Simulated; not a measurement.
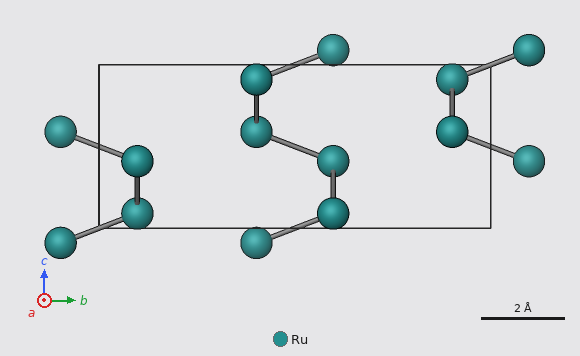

This is the input geometry for a relaxation of crystalline Ru (built on the black phosphorus_64 type) (coarse preliminary run). A ball-and-stick model of the conventional cell (2 times the calculation's cell), seen along the a axis. Lengths and directions refer to the drawn axes.

Case: black phosphorus type (Cmce, No. 64).

Theory: DFT PBEsol, scalar-relativistic, plane waves, PAW.

The input:
```yaml
crystal:
  lattice:
    - [1.5001501721, -4.7587845338, 0.0]
    - [1.5001501721, 4.7587845338, 0.0]
    - [0.0, 0.0, 3.9701859539]
  atoms:
    - { symbol: Ru, position: [0.098, 0.902, 0.91] }
    - { symbol: Ru, position: [0.598, 0.402, 0.59] }
    - { symbol: Ru, position: [0.902, 0.098, 0.09] }
    - { symbol: Ru, position: [0.402, 0.598, 0.41] }
basis:
  ecutwfc: 420
kpoints:
  mp_grid: { grid: [6, 6, 4] }
hamiltonian:
  xc: pbesol
scf:
  occupations: { method: gaussian, width: 0.1 }
  lower_state_search: "off"
output:
  forces: true
  stress: true
  eigenvalues: true
relax:
  adjacent_minimum: "off"
  f_tol: 0.04
  max_steps: 70
  cell: { stress_tol: 0.4 }
```

Where does the relaxation end?

Answer. After 11 accepted moves (15 points after the start) the energy has fallen by 3415 meV per atom. Largest force component: 14 eV/Å at the start, 0.011 eV/Å at the end. The pressure goes from 148.34 to 0.22 GPa. The line search rejected the trial steps at points 8, 10 of the run, counted from 0. At 2 points the geometry stayed and the basis and grid were re-selected for the new cell (energy shift of 4.6 meV per atom at most each time). The largest moves relative to the cell, 0.43 Å, are those of Ru1, Ru2, Ru3 and Ru4. Ru4 goes along [0 1 3]. The drawn cell changes as follows: a 3.000 → 2.707 Å (−9.8 %), b 9.518 → 9.203 Å (−3.3 %), c 3.970 → 4.576 Å (+15.3 %); the volume changes by +0.6 %. Some distances before and after: Ru1–Ru3 3.337 → 2.645 Å, Ru1–Ru2 1.966 → 2.523 Å, Ru1–Ru3 (another image) 1.998 → 2.340 Å, Ru1–Ru1 3.000 → 2.707 Å. Among the angles between lasting bonds that change: Ru2–Ru1–Ru2 99.5° → 64.9°, Ru2–Ru1–Ru3 103.4° → 93.3°. The space group stays Cmce (No. 64). The run took roughly 23 core-seconds on a shared host.

Final geometry:

```
Ru
1.0
     1.35337   -4.60145    0.00000
     1.35337    4.60145    0.00000
     0.00000    0.00000    4.57629
Ru
4
Direct
  0.12684 0.87316 0.98261
  0.62684 0.37316 0.51739
  0.87316 0.12684 0.01739
  0.37316 0.62684 0.48261
```

After the run, drawn alike:

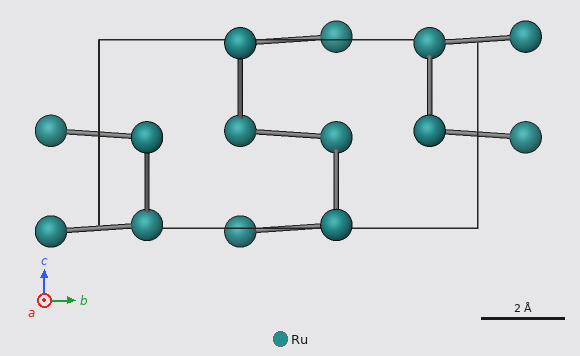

Limits of the set-up: the k-point mesh may be coarse for a cell with partly filled bands.
